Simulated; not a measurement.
AgF (space group F-43m, No. 216). Coordinates: coordinates from a relaxation with DFT, PBEsol, plane waves, PAW; the starting structure was generated, so it need not be a known form of this composition.

```
Ag F
1.0
     5.32149    0.00000    0.00000
     0.00000    5.32149    0.00000
     0.00000    0.00000    5.32149
Ag F
4 4
Direct
  0.00000 0.00000 0.00000
  0.00000 0.50000 0.50000
  0.50000 0.00000 0.50000
  0.50000 0.50000 0.00000
  0.25000 0.25000 0.75000
  0.25000 0.75000 0.25000
  0.75000 0.25000 0.25000
  0.75000 0.75000 0.75000
```

Bonds are taken as Ag–F below 2.6 Å. Atoms with one bond or none are removed and atoms with two bonds are replaced by edges, until no such atom is left.

What net does this leave?

The result is a uninodal 4-connected, three-periodic net: Ag and F are 4-connected nodes. It is the dia net, known from diamond, zinc blende and cristobalite. It is a single net, without interpenetration.

| node | links | point symbol | coordination sequence |
| --- | --- | --- | --- |
| Ag and F | 4 | 6^6 | 4 12 24 42 64 92 124 162 |

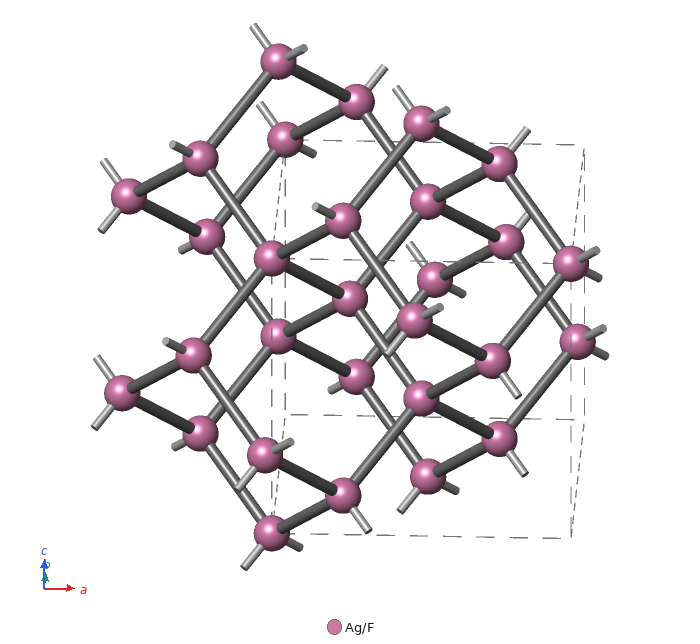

Nodes are coloured by topological kind. Short stubs are edges that leave the cut-out.

Timing: a run of the PBEsol relaxation behind this (2 atoms in its input) took 10 s on 2 threads of Intel Xeon 6975P-C (Granite Rapids), with a peak memory of 0.36 GiB. The command was `dft run input.yaml --threads 2 --pin off --max-ram 2211MiB --backend cpu --events-out ev --progress --plain --runs-dir out`. The host was shared, so the time is rough. The program was a development build.
